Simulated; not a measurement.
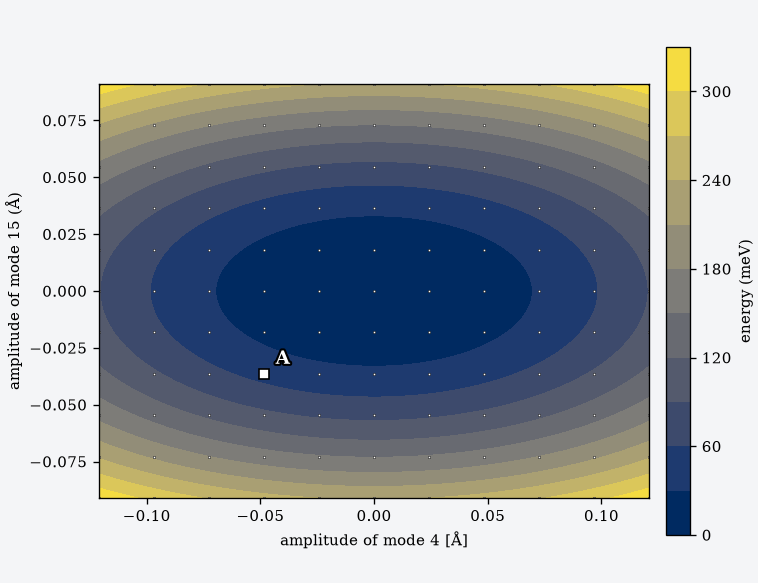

ThSi₂ (P6/mmm, No. 191; 6 atoms in the cell). The energy is mapped over two normal modes frozen in (zone-centre modes of the 6-atom cell of this scan, which folds in the wave vector (0, 1/2, 1/2) of the primitive cell). First axis: amplitude of mode 4 (82 cm⁻¹), largest displacement. Second axis: amplitude of mode 15 (362 cm⁻¹), largest displacement. Nothing is relaxed (the cell and all other modes fixed). Grid: 11 × 11 points; 36 points were computed and 85 follow by symmetry. Points are written as (first, second). Energies: meV per cell, counted from the lowest grid point. The calculation used DFT PBEsol, scalar-relativistic, plane waves, PAW. Settings: cutoff 420 eV, k-mesh 12×12×12, gaussian smearing 0.15 eV, no spin polarisation.

In the figure: filled contours, dots at the grid points, the point A. Between grid points the surface is interpolated.

> Is A at rest? If not, where is it pushed?

A, at (−0.048 Å, −0.036 Å), is not a stationary point. The computed force is 590 meV for each Å towards larger values of the first coordinate and 2000 meV for each Å towards larger values of the second coordinate.

Timing: the run behind this (6 atoms in its input) took 12 min of wall time on 4 threads of Arm Neoverse V2. Command: `dft run input.yaml --threads 4 --pin off --max-ram 10240MiB --backend cpu --events-out ev --progress --plain --runs-dir out`. The host was shared, so the time is rough. The program was a development build.
